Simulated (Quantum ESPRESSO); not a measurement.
# Run report: TiMo, single-point calculation (part 2 of 2)

The same run, continued: TiMo (Pm-3m, 2 atoms in the cell); Kohn-Sham DFT of a periodic cell, PBEsol, PseudoDojo 0.4.1 SR PBEsol standard, no spin polarisation (Quantum ESPRESSO 7.5); cutoff 1142.88 eV, 8×8×8 k-mesh, fermi-dirac of 0.05 eV. The structure was built on a prototype by a generator; it need not be a known phase. The volume is scaled by 1.06.

Geometry of the input (Å; fractional positions):
```
3.2270  0.0000  0.0000
0.0000  3.2270  0.0000
0.0000  0.0000  3.2270
Ti 0.5000  0.5000  0.5000
Mo 0.0000  0.0000  0.0000
```

**The program's output, continued**
```
   -44.0045 -39.9239 -18.2138 -18.0269 -18.0269 -16.3581 -16.2282 -16.2282
    12.2080  13.9219  14.1268  16.3134  16.3134  16.7326  17.4258  17.8709
    17.8709  19.0534  19.5533  20.7839

          k = 0.0000 0.0000-0.5000 (  2906 PWs)   bands (ev):

   -44.0017 -39.9232 -18.2358 -18.0168 -18.0168 -16.3871 -16.2358 -16.2358
    12.9351  13.8456  14.6190  16.1105  16.3457  16.3457  17.5256  17.5256
    17.8590  18.5615  19.9162  19.9752

          k = 0.0000 0.1250 0.1250 (  2943 PWs)   bands (ev):

   -44.0154 -39.9265 -18.1175 -18.0821 -18.0656 -16.2409 -16.1985 -16.1967
    10.5781  13.1643  13.2518  16.1479  16.3001  16.8728  18.5321  18.8428
    19.0331  19.2362  20.4653  24.5824

          k = 0.0000 0.1250 0.2500 (  2960 PWs)   bands (ev):

   -44.0088 -39.9243 -18.1686 -18.0770 -18.0445 -16.2949 -16.2128 -16.2124
    11.3451  13.5440  13.7698  15.9430  16.0967  17.1998  18.0343  18.1743
    18.3448  19.1000  20.2581  22.9017

          k = 0.0000 0.1250 0.3750 (  2927 PWs)   bands (ev):

   -44.0022 -39.9222 -18.2242 -18.0677 -18.0230 -16.3449 -16.2307 -16.2274
    12.3620  13.8724  14.3171  15.8882  15.9033  16.8584  17.4146  17.8331
    18.3035  19.4784  19.6812  21.1079

          k = 0.0000 0.1250-0.5000 (  2936 PWs)   bands (ev):

   -43.9994 -39.9213 -18.2473 -18.0638 -18.0139 -16.3647 -16.2388 -16.2336
    13.0668  13.7044  14.6998  15.6883  15.9741  16.5237  17.2209  17.7140
    18.9022  19.0282  19.9581  20.0084

          k = 0.0000 0.2500 0.2500 (  2929 PWs)   bands (ev):

   -44.0027 -39.9212 -18.1992 -18.1298 -18.0291 -16.3085 -16.2217 -16.2191
    11.9383  13.6340  14.4075  15.5207  15.8390  16.6882  17.8340  18.4389
    18.4554  18.9426  20.6346  23.1221

          k = 0.0000 0.2500 0.3750 (  2942 PWs)   bands (ev):

   -43.9966 -39.9180 -18.2502 -18.1624 -18.0134 -16.3151 -16.2368 -16.2256
    12.6156  13.5312  15.0804  15.3264  15.9524  15.9561  17.8058  18.3230
    19.1792  19.2731  20.4657  21.5292

          k = 0.0000 0.2500-0.5000 (  2938 PWs)   bands (ev):

   -43.9940 -39.9167 -18.2752 -18.1721 -18.0069 -16.3151 -16.2455 -16.2283
    13.1232  13.2080  15.3584  15.3635  15.5837  16.1129  18.1324  18.1333
    19.8842  19.9370  19.9750  20.0232

          k = 0.0000 0.3750 0.3750 (  2948 PWs)   bands (ev):

   -43.9909 -39.9139 -18.2813 -18.2488 -18.0039 -16.2858 -16.2447 -16.2237
    12.7137  13.1489  14.9703  15.2817  16.1586  16.6150  18.1594  18.7640
    19.1345  20.0161  20.8089  20.9953

          k = 0.0000 0.3750-0.5000 (  2948 PWs)   bands (ev):

   -43.9886 -39.9122 -18.3036 -18.2745 -17.9999 -16.2708 -16.2514 -16.2230
    12.7308  12.9824  14.9183  14.9717  16.7053  17.1049  18.5269  18.7277
    19.6497  19.7778  20.6018  20.6367

          k = 0.0000-0.5000-0.5000 (  2968 PWs)   bands (ev):

   -43.9864 -39.9103 -18.3154 -18.3154 -17.9970 -16.2537 -16.2537 -16.2208
    12.5505  12.9058  14.7600  14.7600  17.8069  17.8069  18.6817  18.9255
    19.0292  19.4045  20.8826  20.8826

          k = 0.1250 0.1250 0.1250 (  2951 PWs)   bands (ev):

   -44.0127 -39.9254 -18.1070 -18.1070 -18.0669 -16.2549 -16.2048 -16.2048
    10.8512  13.3819  13.3819  16.0488  16.0488  17.0829  18.1899  18.6754
    18.6754  19.8727  19.8727  25.4667

          k = 0.1250 0.1250 0.2500 (  2947 PWs)   bands (ev):

   -44.0063 -39.9230 -18.1684 -18.0812 -18.0688 -16.2933 -16.2249 -16.2143
    11.5885  13.7516  13.8725  15.7914  15.8008  16.7453  18.1667  18.2392
    18.8743  19.0212  19.9643  23.5632

          k = 0.1250 0.1250 0.3750 (  2934 PWs)   bands (ev):

   -43.9999 -39.9205 -18.2294 -18.0715 -18.0548 -16.3326 -16.2456 -16.2213
    12.5503  14.0458  14.2835  15.4717  15.8555  16.3326  17.7476  18.1182
    18.7772  19.4241  19.6132  21.6645

          k = 0.1250 0.1250-0.5000 (  2934 PWs)   bands (ev):

   -43.9972 -39.9194 -18.2545 -18.0729 -18.0436 -16.3485 -16.2544 -16.2241
    13.2704  13.6847  14.6900  15.1792  16.1385  16.1736  17.5186  17.8438
    19.1602  19.2904  20.2160  20.2509

          k = 0.1250 0.2500 0.2500 (  2941 PWs)   bands (ev):

   -44.0003 -39.9196 -18.1864 -18.1346 -18.0648 -16.2977 -16.2326 -16.2323
    12.2005  13.8987  14.4515  15.4041  15.5549  15.9540  18.5239  18.5451
    18.9005  18.9259  20.0358  23.9886

          k = 0.1250 0.2500 0.3750 (  2947 PWs)   bands (ev):

   -43.9943 -39.9163 -18.2440 -18.1583 -18.0496 -16.3086 -16.2566 -16.2276
    12.8747  13.7838  14.9064  15.1833  15.5212  15.8602  18.1974  18.3912
    19.2114  19.7653  19.8743  22.4072

          k = 0.1250 0.2500-0.5000 (  2952 PWs)   bands (ev):

   -43.9918 -39.9149 -18.2724 -18.1646 -18.0419 -16.3127 -16.2685 -16.2241
    13.3540  13.4450  14.9745  15.1243  15.4969  16.2013  18.2246  18.2544
    19.3938  19.5525  20.8272  20.9338

          k = 0.1250 0.3750 0.3750 (  2948 PWs)   bands (ev):

   -43.9887 -39.9121 -18.2660 -18.2420 -18.0370 -16.2929 -16.2585 -16.2365
    12.9622  13.4387  14.8572  15.0526  16.0680  16.2643  18.3757  18.8038
    19.1430  19.9176  20.6272  22.2646

          k = 0.1250 0.3750-0.5000 (  2944 PWs)   bands (ev):

   -43.9864 -39.9104 -18.2911 -18.2604 -18.0314 -16.2810 -16.2717 -16.2338
    12.9297  13.3193  14.7786  14.8603  16.4558  16.8374  18.5948  18.8108
    19.3286  19.5484  21.4026  21.4604

          k = 0.1250-0.5000-0.5000 (  2952 PWs)   bands (ev):

   -43.9842 -39.9085 -18.2991 -18.2991 -18.0269 -16.2688 -16.2688 -16.2417
    12.7618  13.2420  14.6720  14.6720  17.3230  17.3230  18.7441  18.9994
    19.0440  19.4142  21.6076  21.6076

          k = 0.2500 0.2500 0.2500 (  2950 PWs)   bands (ev):

   -43.9946 -39.9158 -18.1546 -18.1546 -18.1411 -16.2769 -16.2595 -16.2595
    12.8447  14.5427  14.5427  15.0848  15.1620  15.1620  18.8400  18.8400
    19.2129  19.2129  19.8143  25.5698

          k = 0.2500 0.2500 0.3750 (  2956 PWs)   bands (ev):

   -43.9889 -39.9120 -18.2328 -18.1573 -18.1219 -16.2968 -16.2874 -16.2467
    13.4100  14.3334  14.5695  14.9775  15.0106  15.6920  18.6306  18.7718
    19.1413  19.4334  20.8002  23.5855

          k = 0.2500 0.2500-0.5000 (  2952 PWs)   bands (ev):

   -43.9865 -39.9105 -18.2660 -18.1627 -18.1080 -16.3086 -16.2993 -16.2380
    13.5546  14.1247  14.5430  14.9913  15.1149  16.1583  18.5031  18.6652
    19.2104  19.4568  21.9159  22.0055

          k = 0.2500 0.3750 0.3750 (  2954 PWs)   bands (ev):

   -43.9834 -39.9078 -18.2281 -18.2260 -18.1155 -16.3112 -16.2928 -16.2665
    13.5154  14.2617  14.6001  14.6272  15.6914  15.8349  18.7655  19.0335
    19.1162  19.4257  21.8078  23.8367

          k = 0.2500 0.3750-0.5000 (  2950 PWs)   bands (ev):

   -43.9812 -39.9061 -18.2606 -18.2260 -18.1062 -16.3129 -16.3066 -16.2678
    13.4208  14.1912  14.4795  14.6571  15.9065  16.3346  18.7915  19.0574
    19.1425  19.4398  22.7856  22.8004

          k = 0.2500-0.5000-0.5000 (  2980 PWs)   bands (ev):

   -43.9790 -39.9042 -18.2586 -18.2586 -18.0984 -16.3063 -16.3063 -16.2920
    13.3095  14.1445  14.4696  14.4696  16.5408  16.5408  18.9013  19.0801
    19.1864  19.4377  23.0954  23.0954

          k = 0.3750 0.3750 0.3750 (  2962 PWs)   bands (ev):

   -43.9781 -39.9035 -18.2141 -18.1887 -18.1887 -16.3286 -16.3286 -16.2973
    13.8704  14.3622  14.3622  15.1923  15.5921  15.5921  19.0262  19.0262
    19.3210  19.3210  22.9495  25.4647

          k = 0.3750 0.3750-0.5000 (  2964 PWs)   bands (ev):

   -43.9759 -39.9017 -18.2294 -18.1984 -18.1719 -16.3440 -16.3338 -16.3122
    13.8576  14.2686  14.3525  15.3443  15.4911  16.0275  18.9974  19.1080
    19.3085  19.4327  23.9755  24.1084

          k = 0.3750-0.5000-0.5000 (  2964 PWs)   bands (ev):

   -43.9737 -39.8999 -18.2163 -18.2163 -18.1692 -16.3456 -16.3456 -16.3419
    13.9251  14.2809  14.2809  15.2363  15.9772  15.9772  19.0651  19.1167
    19.3857  19.4613  24.7570  24.7570

          k =-0.5000-0.5000-0.5000 (  3016 PWs)   bands (ev):

   -43.9716 -39.8982 -18.1982 -18.1982 -18.1982 -16.3624 -16.3624 -16.3624
    14.2066  14.2066  14.2066  15.7774  15.7774  15.7774  19.1319  19.1319
    19.4711  19.4711  25.5084  26.1821

     the Fermi energy is    16.0695 ev

!    total energy              =    -259.15030957 Ry
     estimated scf accuracy    <          2.6E-10 Ry
     smearing contrib. (-TS)   =      -0.00221150 Ry
     internal energy E=F+TS    =    -259.14809807 Ry

     The total energy is F=E-TS. E is the sum of the following terms:
     one-electron contribution =     -61.81458523 Ry
     hartree contribution      =      42.74653162 Ry
     xc contribution           =     -37.70080349 Ry
     ewald contribution        =    -202.37924097 Ry

     convergence has been achieved in  14 iterations

     Forces acting on atoms (cartesian axes, Ry/au):

     atom    1 type  1   force =     0.00000000    0.00000000    0.00000000
     atom    2 type  2   force =     0.00000000    0.00000000    0.00000000

     Total force =     0.000000     Total SCF correction =     0.000000

     Computing stress (Cartesian axis) and pressure

          total   stress  (Ry/bohr**3)                   (kbar)     P=     -146.56
  -0.00099626   0.00000000   0.00000000         -146.56        0.00        0.00
   0.00000000  -0.00099626   0.00000000            0.00     -146.56        0.00
   0.00000000   0.00000000  -0.00099626            0.00        0.00     -146.56

=------------------------------------------------------------------------------=
   JOB DONE.
=------------------------------------------------------------------------------=
```

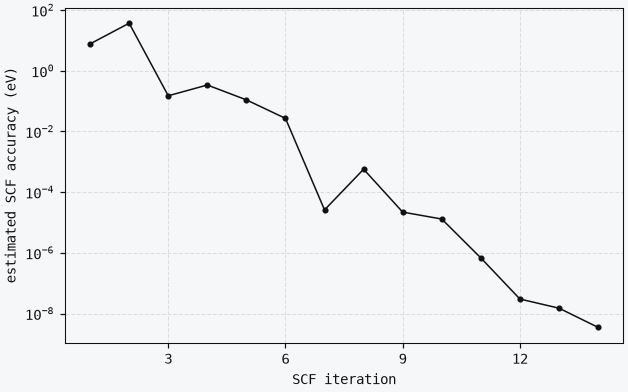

Fig. 1: Convergence of the self-consistent field: estimated SCF accuracy against the iteration. The field takes 14 iterations in all.

**Results in brief**

```tsv
quantity	value
outcome	converged
space group (tolerance 0.01 Å)	Pm-3m (221)
electrons treated	26
free energy	−3525.9196 eV
Fermi energy	16.070 eV
gap on the k-point mesh	none (metallic)
pressure	−14.66 GPa
largest force (length of the vector)	under 0.001 eV/Å
wall time	35 s
peak memory	0.08 GiB
```

The cell is under a tension of 14.7 GPa at this level, so it is not at its equilibrium volume.

Hardware: one thread of Arm Neoverse V1. The host was shared with other jobs.
